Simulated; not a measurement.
System: AlGaN2 (ordered alloy on zincblende lattice), space group R3m, 4 atoms in the primitive cell, relaxed with r2SCAN; a = 3.135 Å, c = 15.360 Å (hexagonal axes). Starting point: PBE, built-in PAW set, no spin polarisation, no spin-orbit coupling, 6×6×6 k mesh, 420 eV cutoff, fixed occupations. Many-body step: G0W0 with empty bands 130, screening cutoff 120 eV and frequency treatment contour deformation.

In PBE the smallest gap over these k points is 2.71 eV, with direct gaps of 2.71 eV at Γ, 4.09 eV at F and 4.91 eV at Z.

**What does G0W0 give?**

Over the k points that were corrected, the smallest gap goes from 2.71 eV in PBE (direct at Γ) to 4.04 eV in G0W0 (direct at Γ), a change of +1.33 eV (+49 %). Counted from the valence top, the lowest empty level moves by +1.33 eV at Γ, +0.98 eV at F and +1.50 eV at Z; over the 15 points that were corrected the shifts run from +0.98 to +1.56 eV: a spread of 0.58 eV on a mean of 1.32 eV, so one scissor shift doesn't describe this level. Only two empty levels a point were corrected, so a higher one could drop under them. The top filled level also moves against the valence top, by −0.21 eV at (0.17, −0.50, −0.17). The quasiparticle weight (renormalisation factor) lies between 0.77 and 0.83 for the top filled and first empty levels.

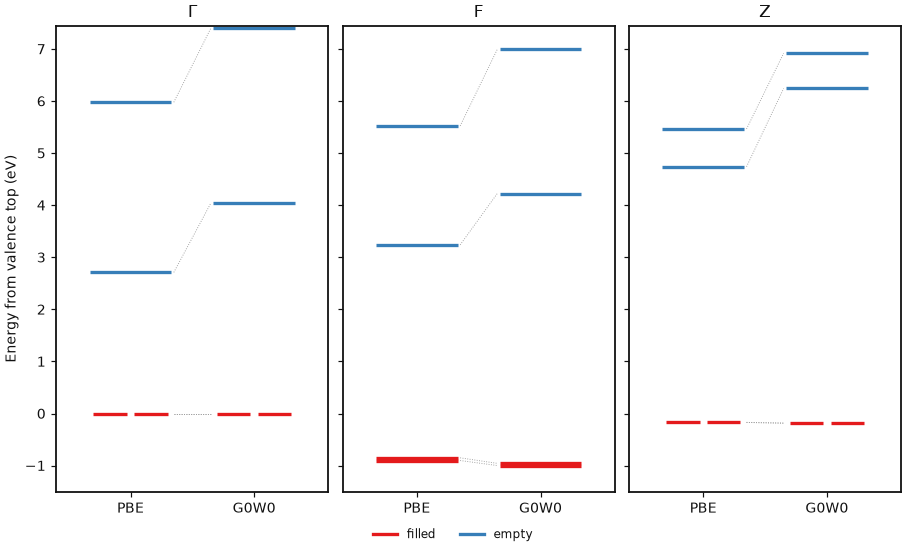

Levels at Γ, F and Z in PBE and in G0W0, each set counted from its own valence top. In reduced coordinates of the cell that was run, F is (0.5, 0.5, 0) and Z is (0.5, 0.5, 0.5).

```
k point  PBE direct gap (eV)  G0W0 direct gap (eV)
      Γ                 2.71                  4.04
      F                 4.09                  5.18
      Z                 4.91                  6.43
```

The filled d shell of Ga makes such GW gaps lie low. The k mesh is thin for GW. The cell was built by a generator and needn't be a form met in nature. Bands, cutoffs and mesh are finite, so these values aren't at the basis limit.

Time and hardware: the run behind this (4 atoms in its input) took 4.9 min of wall time on 2 threads (processor not recorded). The program was a development build.
